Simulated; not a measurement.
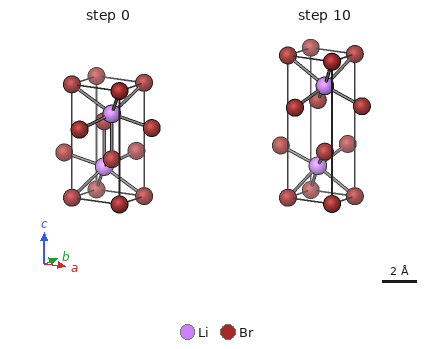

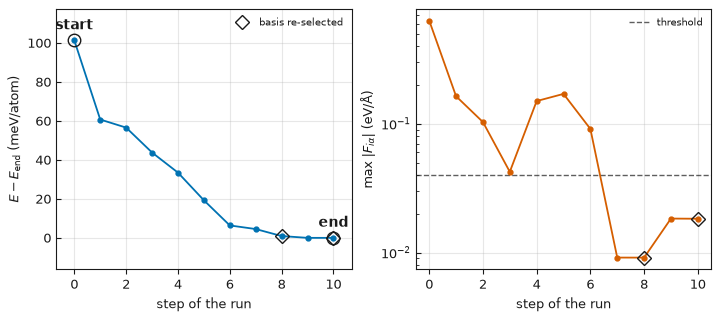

First and last geometry of a relaxation of crystalline Li$_{2}$Br$_{3}$ (built on the A-type sesquioxide_164 type) (coarse preliminary run), with the history of the run. A ball-and-stick model of the cell of the calculation, seen slightly off an axis.

Case: A-type sesquioxide type (P-3m1, No. 164).

Theory: DFT PBE, scalar-relativistic, plane waves, PAW.

Input
```yaml
crystal:
  lattice:
    - [4.3470211208, 0.0, 0.0]
    - [-2.1735105604, 3.7646307214, 0.0]
    - [0.0, 0.0, 6.7632587489]
  atoms:
    - { symbol: Li, position: [0.3333333333, 0.6666666667, 0.245] }
    - { symbol: Li, position: [0.6666666667, 0.3333333333, 0.755] }
    - { symbol: Br, position: [0.0, 0.0, 0.0] }
    - { symbol: Br, position: [0.3333333333, 0.6666666667, 0.645] }
    - { symbol: Br, position: [0.6666666667, 0.3333333333, 0.355] }
basis:
  ecutwfc: 420
kpoints:
  mp_grid: { grid: [6, 6, 4] }
hamiltonian:
  xc: pbe
scf:
  occupations: { method: gaussian, width: 0.1 }
  lower_state_search: "off"
output:
  forces: true
  stress: true
  eigenvalues: true
relax:
  adjacent_minimum: "off"
  f_tol: 0.04
  max_steps: 70
  cell: { stress_tol: 0.4 }
```

Command:
```bash
dft run input.yaml --threads 1 --pin off --max-ram 2560MiB --backend cpu --events-out ev --progress --plain --runs-dir out
```

**Did the run converge, and what did it change?**

It converged. The largest moves relative to the cell, 0.36 Å, are those of Li1 and Li2. Li2 goes along +c. Largest moves by element: Li 0.36 Å, Br 0.17 Å. The drawn cell changes as follows: a = b 4.347 → 4.031 Å (−7.3 %), c 6.763 → 8.488 Å (+25.5 %); the volume changes by +7.9 %. Among the contacts that change: Li1–Br4 2.705 → 3.927 Å, Br4–Br5 3.185 → 3.647 Å, Li1–Br3 3.007 → 2.894 Å, Li1–Br5 2.618 → 2.583 Å. Near contacts open: Li1–Br4 (2.71 → 3.93 Å), Li2–Br5 (2.71 → 3.93 Å). Bond angles that change, for instance: Br5–Li1–Br5 112.3° → 102.6°, Li1–Br5–Li1 112.3° → 102.6°, Br3–Li1–Br5 75.9° → 84.0°. The space group stays P-3m1 (No. 164). The energy falls by 101 meV per atom in 8 accepted moves (10 points after the start). Largest force component: 0.63 eV/Å at the start, 0.018 eV/Å at the end. The pressure goes from 3.47 to 0.15 GPa. The SCF was repeated twice at an unchanged geometry on a basis and grid sized afresh for the cell, which shifted the energy by 3.6 meV per atom at most. The run took 47 s on 1 thread of Arm Neoverse V1, on a shared host, peak memory 0.37 GiB.

```csv
step,"E − E(0), meV/atom","largest force component, eV/Å","pressure, GPa","volume, Å³/atom",note
0,0.00,0.6337,3.47,22.136,
1,-40.62,0.1637,0.78,24.215,
2,-44.77,0.1032,0.54,24.441,
3,-57.55,0.0424,0.09,24.854,
4,-67.87,0.1502,-0.45,25.338,
5,-82.06,0.1708,-0.76,25.278,
6,-94.96,0.0913,-0.67,24.464,
7,-96.81,0.0091,0.06,23.748,
8,-100.40,0.0091,0.29,23.748,"same geometry, new basis"
9,-101.33,0.0184,0.15,23.888,
10,-101.34,0.0183,0.15,23.888,"same geometry, new basis"
```

Limits of the set-up: an odd number of electrons was run without spin polarisation, which fails if the electron would localise.
